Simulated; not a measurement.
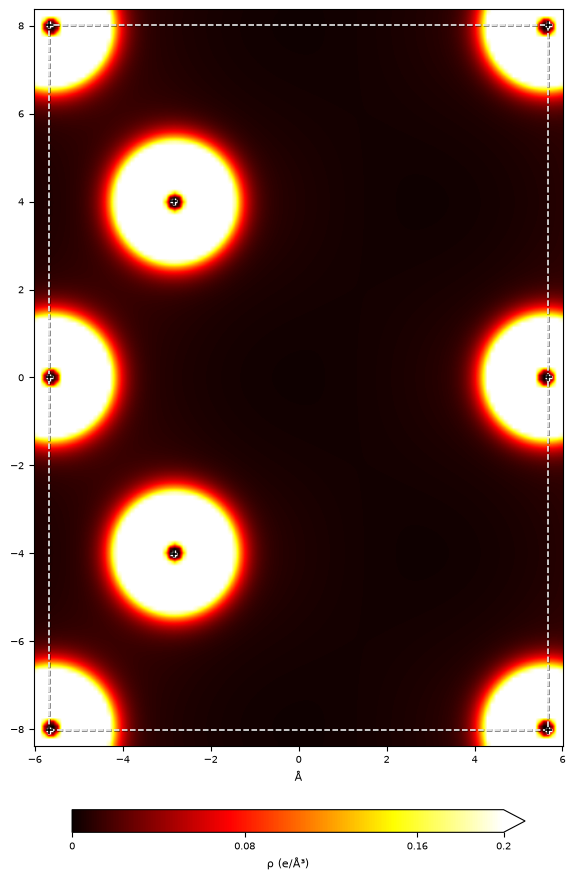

The valence electron density on a plane through atoms (crosses mark nuclei in the plane).

All numbers below come from DFT, r2SCAN, plane waves (500 eV) with PAW, scalar-relativistic.

Candidates:
A. Cs, a = 11.35 Å, b = 11.35 Å, c = 11.35 Å, α = 90.00°, β = 90.00°, γ = 90.00°. Space group Fd-3m; set up as Cs, diamond; a generated structure, not necessarily the stable one.
B. Si, a = 4.55 Å, b = 4.55 Å, c = 2.61 Å, α = 90.00°, β = 90.00°, γ = 120.00°. Space group P6/mmm; set up as Si, omega (AlB2-type); a generated structure, not necessarily the stable one; changed on purpose from its base cell (volume × 1.08); computed pressure about −6 GPa in this cell.
C. Cd, a = 4.43 Å, b = 4.43 Å, c = 4.43 Å, α = 90.00°, β = 90.00°, γ = 90.00°. Space group Fm-3m; set up as Cd, fcc; a generated structure, not necessarily the stable one; a base cell at its own volume.

Which candidate gave the map?

Candidate A: Cs on the (011) plane of the conventional cell, which holds Cs. Cs–Cs (4.91 Å): ρ is about 0.01 e/Å³ halfway.

Time and hardware: 3 timed runs behind this took 7.1 to 33 s of wall time each, on one thread of Intel Xeon Platinum 8259CL (Skylake/Cascade Lake). Launch command: `dft run input.yaml --threads 1 --pin off --max-ram 3584MiB --backend cpu --events-out ev --progress --plain --runs-dir out`. The hosts were shared with other jobs. The program was a development build.
